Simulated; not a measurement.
Band-structure calculation, with input and output: Ta₂O₅

Ta₂O₅ (P6/mmm, 7 atoms in the cell), computed with DFT PBE, scalar-relativistic, plane waves, PAW, no spin polarisation.

The structure was made by a generator, so it may or may not be a known phase.

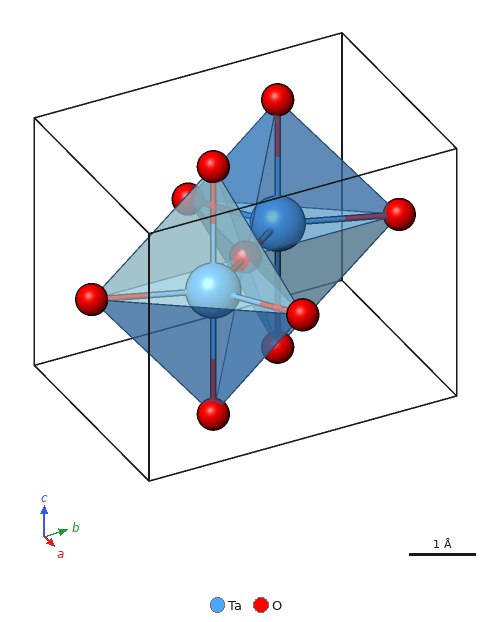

The structure as given in the input (polyhedral view of the cell of the calculation, seen slightly off an axis; polyhedra are completed across the faces of the cell).

## The input
```yaml
crystal:
  lattice:
    - [6.6196406815, 0.0, 0.0]
    - [-3.3098203408, 5.732776994, 0.0]
    - [0.0, 0.0, 3.9010472295]
  atoms:
    - { symbol: Ta, position: [0.3333333333, 0.6666666667, 0.5] }
    - { symbol: Ta, position: [0.6666666667, 0.3333333333, 0.5] }
    - { symbol: O, position: [0.3333333333, 0.6666666667, 0.0] }
    - { symbol: O, position: [0.0, 0.5, 0.5] }
    - { symbol: O, position: [0.5, 0.5, 0.5] }
    - { symbol: O, position: [0.5, 0.0, 0.5] }
    - { symbol: O, position: [0.6666666667, 0.3333333333, 0.0] }
basis:
  ecutwfc: 420
kpoints:
  mp_grid: { grid: [6, 6, 8] }
  band_path:
    path:
      - [[0.0, 0.0, 0.0], [0.5, 0.0, 0.0], [0.33333333, 0.33333333, 0.0], [0.0, 0.0, 0.0], [0.0, 0.0, 0.5], [0.5, 0.0, 0.5], [0.33333333, 0.33333333, 0.5], [0.0, 0.0, 0.5]]
      - [[0.5, 0.0, 0.5], [0.5, 0.0, 0.0]]
      - [[0.33333333, 0.33333333, 0.5], [0.33333333, 0.33333333, 0.0]]
    npoints: 14
hamiltonian:
  xc: pbe
scf:
  occupations: { method: gaussian, width: 0.02 }
  n_extra_bands: 17
output:
  forces: true
  stress: true
  eigenvalues: true
  populations: true
  dos: { projected: true, de: 0.02, nscf_kmesh: { grid: [9, 9, 12] } }
  bader: true
  write_density: true
  write_potential: true
  elf: true
  volumetric_format: npy
```

Command:
```bash
dft run input.yaml --threads 1 --pin off --max-ram 2560MiB --backend cpu --events-out ev --progress --plain --runs-dir out
```

## Log
```
scf.n_extra_bands = 17 over 28 filled bands (N_el = 56.0): the run solves 45 bands
Engine: dft, aarch64-unknown-linux-gnu
Pseudopotentials: kind: paw
Pseudopotential: Ta, paw, valence charge 13, recommended cutoff 420 eV (normal), Ta.paw
Pseudopotential: O, paw, valence charge 6, recommended cutoff 420 eV (normal), O.paw
Functional definition: PBE
  parameter kappa = 0.804
  parameter beta = 0.06672455060314922
  exchange = pbe_x(kappa = kappa, mu = beta*pi^2/3)
  correlation = pbe_c(beta = beta)
Crystal: 7 atoms, lattice volume = 148.041 Å³
Basis set: ecut = 420 eV, 2881 PW (Γ), exchange–correlation on 90×90×54 points (8 copies of the dense FFT grid, shifted against one another)
Bands: 45, of which v1, the nominal top of the filled ones, is band 28 counted from 1 (27 counted from 0)
Symmetry: 24 space group operations
Space group: P6/mmm (ITA 191), of the structure as read, at distance tolerance 5.3e-5 Å
k-points: 35 of 288
Non-local potential: Ta, projectors of the file, l = 0: 3, l = 1: 2, l = 2: 2, l = 3: 1
Non-local potential: O, projectors of the file, l = 0: 2, l = 1: 2, l = 2: 1
PAW form: soft (Blöchl's): semilocal exchange-correlation on the pseudo side does not see the compensation charge
PAW one-centre angular grid: Ta, 590 points (default); XC on 64 Gauss nodes
PAW one-centre angular grid: O, 110 points (default); XC on 64 Gauss nodes
Initial density: superposition of atomic densities (neutral atoms: chi_scale 0, normalization atom), corrected by the library's trained network
Initial wavefunctions: pseudopotential atomic-orbital guess
Functional: x = pbe(κ = 0.804, μ = 0.2195149727645171), c = pbe(β = 0.06672455060314922)
SCF iter   1: F=—  HF=-22708.731762 eV  |F-HF|=—  |Δ(HF+E_count)|=         —  Δρ=3.42e-3  dr2=1.21e-2  ethr=1.77e-3  ⟨swp⟩=6.0  Hψ=6459  notcnv=0  defer=156
preconditioner: auto → Resta (q_TF=auto, 2.320 Å⁻¹)  ε∞=2.9  [insulator: Δε(μ)=2.476 eV  Ē_g=14.014 eV  σ=0.020 eV  W_gap=1.00  n_scr=32 (ndim 8)  ℏωp=19.3 eV  f_vac=0.364  D(μ)=0.00/eV (n_scr^D=0)  ε∞_Penn≈2.9  vacuum switching on, ρ_ref=1.4e-2 e/Å³]
SCF iter   2: F=—  HF=-22708.732167 eV  |F-HF|=—  |Δ(HF+E_count)|=   4.05e-4  Δρ=1.85e-3  dr2=2.64e-3  ethr=2.16e-5  ⟨swp⟩=2.1  Hψ=2617  notcnv=0  defer=328
SCF iter   3: F=—  HF=-22708.732447 eV  |F-HF|=—  |Δ(HF+E_count)|=   2.80e-4  Δρ=8.31e-4  dr2=4.92e-4  ethr=4.72e-6  ⟨swp⟩=2.0  Hψ=2085  notcnv=0  defer=328
SCF iter   4: F=—  HF=-22708.733113 eV  |F-HF|=—  |Δ(HF+E_count)|=   6.66e-4  Δρ=2.44e-4  dr2=4.92e-5  ethr=8.78e-7  ⟨swp⟩=2.3  Hψ=1868  notcnv=0  defer=328
SCF iter   5: F=—  HF=-22708.733848 eV  |F-HF|=—  |Δ(HF+E_count)|=   7.34e-4  Δρ=6.51e-5  dr2=5.12e-6  ethr=8.79e-8  ⟨swp⟩=2.3  Hψ=2155  notcnv=0  defer=328
SCF iter   6: F=—  HF=-22708.733851 eV  |F-HF|=—  |Δ(HF+E_count)|=   3.40e-6  Δρ=1.35e-5  dr2=1.69e-7  ethr=9.13e-9  ⟨swp⟩=2.0  Hψ=1745  notcnv=0  defer=328
SCF iter   7: F=-22708.733851 eV  HF=-22708.733851 eV  |F-HF|=3.97e-9  |Δ(HF+E_count)|=   2.47e-7  Δρ=2.06e-6  dr2=4.07e-9  ethr=1.79e-10  ⟨swp⟩=15.5  Hψ=10755  notcnv=0
SCF 1 converged in 7 iterations: F = -22708.733851 eV  dr2 = 4.07e-9
  greatest PAW one-centre occupation: 1.000 electrons in one spin orbital (limit 2), on the Ta atom at site 1 (counted from 0), in its partial waves of l = 0
NSCF: frozen V_eff on 129 k-points
NSCF: frozen V_eff on 84 k-points
WARN: The output density's exchange-correlation potential varies sharply where the density is thin. Do not read a vacuum level from v_tot or v_xc, or from such a field of the output density. On a cell that repeats whose density bears no net charge and no dipole along the vacuum's axis use v_es (v_loc + v_h of the components); under efield.dipole_correction with no amplitude use v_es + v_field, which holds any external_charges[].barrier, or the levels of the report's work_function block, which leave it out; under a non-zero efield.amplitude the vacuum is tilted and has no level; on a cell that repeats and bears such a dipole with no correction it is tilted too, and efield.dipole_correction with no amplitude gives each side of its ramp a level where efield: is served; in a cell that repeats whose density bears a net charge (total_charge, or a fill off its count) it is curved and has none; of a slab under crystal.periodic whose density bears no net charge use v_es, which has a level on each side, short of where the two are joined; of another it falls or rises all the way out and has none; of a slab beside external_charges read slab_vacuum_level instead, which it has where they leave it neutral. The grid or the basis barely resolves most such structure, and the values can differ between equally converged runs; as a rule a tighter scf.convergence.dr2_threshold does not remove it. Where the density itself ripples (under the LDA too) a higher basis.ecutwfc lessens it. The files hold the spikes' plane waves up to the density's cutoff. Files: v_tot_of_output_density and the like, and their columns of v_z.tsv (output.write_potential); v_xc_of_output_density and the like, and their columns of v_comp_z.tsv (output.write_potential_components). Measured: with its Gaussian average of σ = 0.25 Å subtracted twice, the exchange-correlation potential is over 0.1 eV at 819 of the grid points where the equally averaged density (valence and model cores) is under 1e-3 e/Å³, and 2.38 eV at the most among them, at an averaged density of 1.4e-4 e/Å³. The input density's (outcome.potential() and, of a run that writes arrays, v_tot and v_xc) is over 0.1 eV, so measured, at 795 points of its own thin density, 2.37 eV at the most. See output.write_potential in the manual, Limitations
SCF converged after 7 iterations
Free energy (F): -22708.733851 eV
Harris-Foulkes:  -22708.733851 eV  (|F-HF|=3.97e-9)
Internal energy: -22708.733851 eV  (E = F + TS)
E sigma→0 (E₀):  -22708.733851 eV
Fermi energy:    3.765632 eV
--- Per-component energies (eV) ---
  E_band       = -792.592078
  E_kinetic    = 1596.613985
  E_local      = -6633.734987  (includes V_loc(G=0)·N_el)
  E_nonlocal   = 269.835433
  E_hartree    = 2626.106550
  E_xc         = -800.661374
  E_vxc        = -871.463675  (∫ρ·V_xc dr)
  E_paw        = -17584.962840  (= ΣΔE_a)
  E_vpaw       = -406.069583  (= ΣTr[D̂ρ^β])
  E_aug_tail   = 0.012435  (compensation charges beyond the density's cutoff)
  E_ewald      = -2181.943052
  E_smearing   = -0.000000  (= −TS)
  E_closure    = -0.000000  (closes the sum)
  Σ components = -22708.733851   (vs F -22708.733851, Δ=0.00e0)
--- Forces (eV/Å), atoms counted from 1 ---
  atom   1  Ta     0.00000000     0.00000000     0.00000000
  atom   2  Ta    -0.00000000    -0.00000000     0.00000000
  atom   3  O      0.00000000    -0.00000000     0.00000000
  atom   4  O     -0.00000000     0.00000000     0.00000000
  atom   5  O     -0.00000000    -0.00000000     0.00000000
  atom   6  O     -0.00000000     0.00000000     0.00000000
  atom   7  O     -0.00000000     0.00000000     0.00000000
  max |Σ_I F_I| component: 1.33e-17 eV/Å
--- Stress (GPa, compression-positive) ---
       -0.014923       0.000000       0.000000
        0.000000      -0.014923       0.000000
        0.000000       0.000000      -0.007271
  P = ⅓ Tr σ = -0.0124 GPa (-0.124 kbar)
--- Band table (eV; the first three rows and the last of 35) ---
  k-point 0: bands = ["-65.1039", "-65.1028", "-31.8629", "-31.8629", "-31.7528", "-31.7528", "-31.5157", "-31.5061", "-15.2158", "-14.3018", "-14.2603", "-14.2603", "-14.2375", "-3.0486", "-2.4130", "-2.4130", "-0.2942", "-0.2942", "0.0181", "0.0181", "0.2685", "0.7517", "1.2531", "1.2531", "1.3708", "1.8747", "1.8747", "2.0298", "5.0117", "5.0117", "6.0905", "6.0905", "6.7499", "7.4998", "7.4998", "9.7971", "10.1158", "10.1158", "11.1282", "12.7379", "12.8122", "12.8122", "13.5490", "13.5755", "13.5755"]
  k-point 1: bands = ["-65.1039", "-65.1028", "-31.8622", "-31.8622", "-31.7521", "-31.7521", "-31.5318", "-31.5221", "-15.1876", "-14.2570", "-14.2570", "-14.1244", "-14.0871", "-3.0461", "-2.4084", "-2.4084", "-0.6710", "-0.6710", "-0.0307", "0.0251", "0.0251", "0.6265", "0.7562", "1.4897", "1.5307", "1.5307", "1.6072", "1.6072", "5.5386", "5.5386", "6.0755", "6.0755", "6.9096", "7.7046", "7.7046", "10.1523", "10.1523", "10.3824", "11.9225", "12.8008", "12.8008", "12.9705", "13.6583", "13.7129", "13.7129"]
  k-point 2: bands = ["-65.1037", "-65.1026", "-31.8605", "-31.8605", "-31.7506", "-31.7506", "-31.5704", "-31.5604", "-15.1389", "-14.2489", "-14.2489", "-13.6707", "-13.6615", "-3.0418", "-2.3971", "-2.3971", "-1.2629", "-1.2629", "-1.1276", "-0.9142", "0.0425", "0.0425", "0.7671", "0.8706", "0.9347", "0.9347", "2.1167", "2.1167", "6.0571", "6.0571", "6.6149", "6.6149", "7.3559", "8.2601", "8.2601", "10.2509", "10.2509", "11.0820", "12.7482", "12.7482", "12.8831", "13.2333", "14.0998", "14.0998", "14.1863"]
  k-point 34: bands = ["-65.1029", "-65.1029", "-31.8627", "-31.8037", "-31.8037", "-31.7437", "-31.6189", "-31.6189", "-14.6853", "-14.6853", "-14.2426", "-12.9167", "-12.9167", "-2.9094", "-2.9094", "-2.4766", "-2.4766", "-1.8754", "-1.8051", "-1.2471", "-1.2471", "-0.7034", "0.1476", "0.1954", "0.1954", "1.9290", "1.9290", "2.4751", "8.0826", "8.1018", "8.1018", "8.1065", "8.5020", "8.5020", "8.6813", "9.0498", "10.6982", "10.7051", "10.7051", "11.0710", "12.1804", "12.1804", "14.9350", "14.9350", "15.3735"]
--- Löwdin populations: 7 sites ---
  site symbol       q [e]
     0     Ta     11.1986
     1     Ta     11.1986
     2      O      6.6905
     3      O      6.6483
     4      O      6.6483
     5      O      6.6483
     6      O      6.6905
  spilling = 0.004949 (of n_electrons = 56.000000)
--- Bader charges: 7 sites ---
  site symbol  charge [e]  shift [e]
     0     Ta      2.9215     0.0082
     1     Ta      2.9215     0.0082
     2      O     -1.1745     0.0027
     3      O     -1.1647     0.0037
     4      O     -1.1647     0.0036
     5      O     -1.1647     0.0037
     6      O     -1.1745     0.0027
  estimated error of the sums over rays = 4.0e-4 e
```

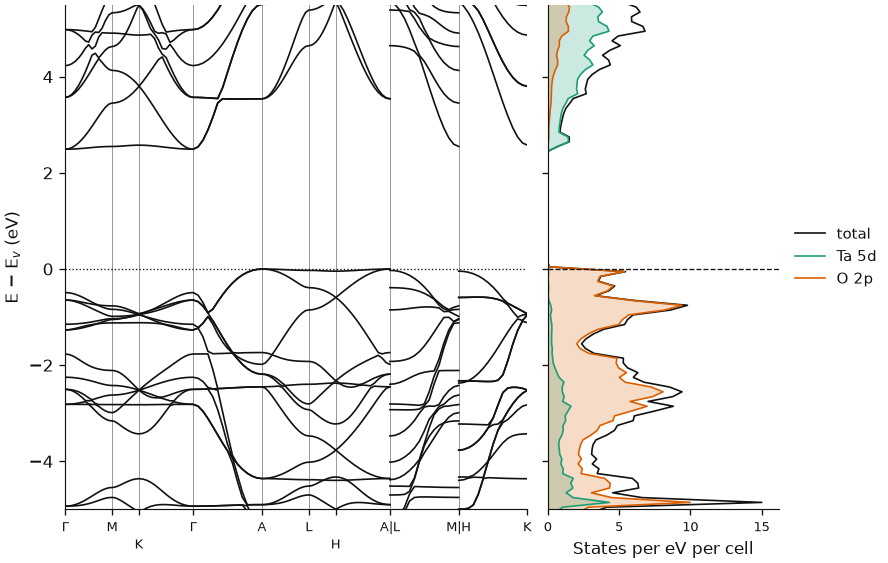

Band structure along Γ–M–K–Γ–A–L–H–A|L–M|H–K and density of states (projected on Löwdin-orthogonalised atomic shells), with energies from the valence-band top. There is a gap of 2.49 eV on this path, indirect, from A to Γ.

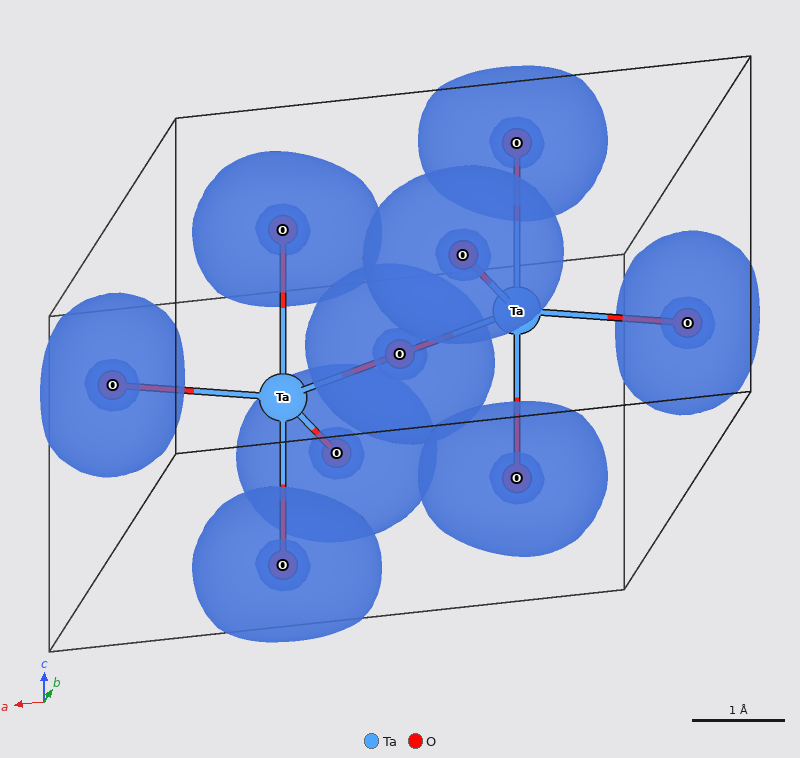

Isosurface of the electron localisation function at 0.6 (blue), seen at an oblique angle. Core shells and regions of very low density are left out. Sticks mark near contacts. The outline is the cell set on symmetry axes. Values along the shortest contacts: Ta–O (1.91 Å): the ELF peaks at about 0.80 in the valence shell of O, 0.6 Å from its nucleus, and drops to about 0.25 between the two atoms. Core electrons are frozen (PAW), so the fields are smoothed inside the atomic spheres.

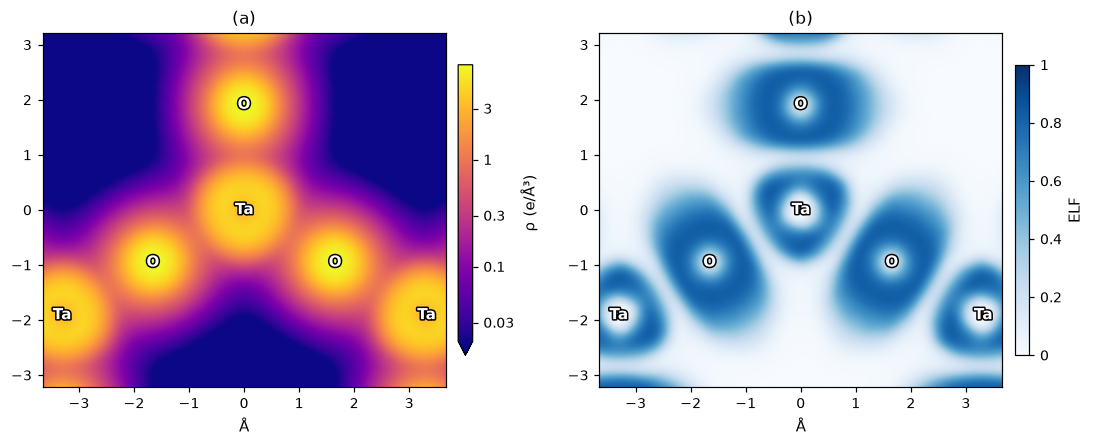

(a) valence electron density; (b) ELF on the (001) plane of the conventional cell. Atoms in the plane: Ta and O. Ta–O (1.91 Å): ρ at the midpoint is about 1.1 e/Å³; the ELF peaks at about 0.80 in the valence shell of O, 0.6 Å from its nucleus, and drops to about 0.25 between the two atoms. The density dies away to nearly zero in the voids. The strong features right at Ta lie inside the PAW spheres (semicore, d or f shells) and say nothing about bonding.

## Key numbers

```tsv
quantity	value
outcome	converged
space group (tolerance 0.01 Å)	P6/mmm (191)
electrons treated	56
free energy	−22708.7339 eV
Fermi energy	3.766 eV
gap on the k-point mesh	2.49 eV
gap on the band path	2.49 eV
pressure	−0.01 GPa
largest force (length of the vector)	under 0.001 eV/Å
hardware	1 thread of Arm Neoverse V1, 24 GiB of memory available, shared host
wall time	2.1 min
peak memory	0.67 GiB
```

The program warns: the exchange-correlation potential is rough where the density is thin. Spin–orbit coupling is left out, which matters for Ta.
